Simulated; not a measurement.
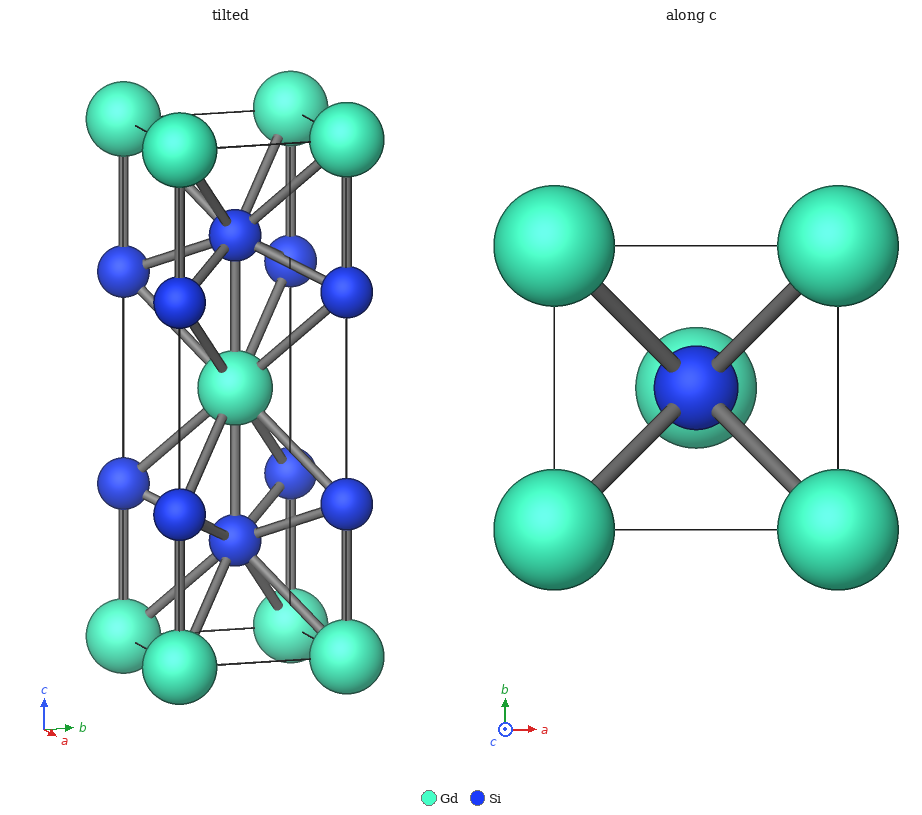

Shown here is a ball-and-stick view of the crystal, taken slightly off an axis and along the c axis. The frame is the conventional unit cell; atoms at its boundary are shown with their periodic copies.

GdSi2, space group I4/mmm (No. 139), a = 3.398 Å, b = 3.398 Å, c = 10.141 Å, α = 90.00°, β = 90.00°, γ = 90.00°. The initial geometry was a structure type filled with these elements by a generator (whether the compound takes this form wasn't checked). Earlier steps of the study, as a rule a relaxation of our own, may have changed the cell and positions, so they can lie some per cent off the listed ones. It was run through an electronic-structure code as a DFT input.

This one geometry was computed with an electronic-structure code (DFT, plane waves, PAW) at three levels of theory: PBE+U (U_eff = 1.00 eV on Gd f), PBE+U (U_eff = 2.00 eV on Gd f) and PBE+U (U_eff = 5.00 eV on Gd f).

### How does the band gap change with the level of theory?

All levels give a metal.

### Collect the results in a table.

| level | cutoff (eV) | k-mesh of the run's cell | gap (eV) | pressure (GPa) | absolute moment (μB/atom) |
| --- | --- | --- | --- | --- | --- |
| PBE+U (U_eff = 1.00 eV on Gd f) | 420 | 12×12×12 | metal | -0.5 | 2.55 |
| PBE+U (U_eff = 2.00 eV on Gd f) | 420 | 12×12×12 | metal | -0.4 | 2.56 |
| PBE+U (U_eff = 5.00 eV on Gd f) | 420 | 12×12×12 | metal | -0.1 | 2.58 |

Gaps are taken on the k-mesh or band path of each run.

Timing: 3 timed runs behind this (PBE+U single point; inputs of 3 atoms) took 16 to 18 s of wall time each, on 2 threads of Arm Neoverse V1. Launch command: `dft run input.yaml --threads 2 --pin off --max-ram 2662MiB --backend cpu --events-out ev --progress --plain --runs-dir out`. The hosts were shared, and the program was a development build.
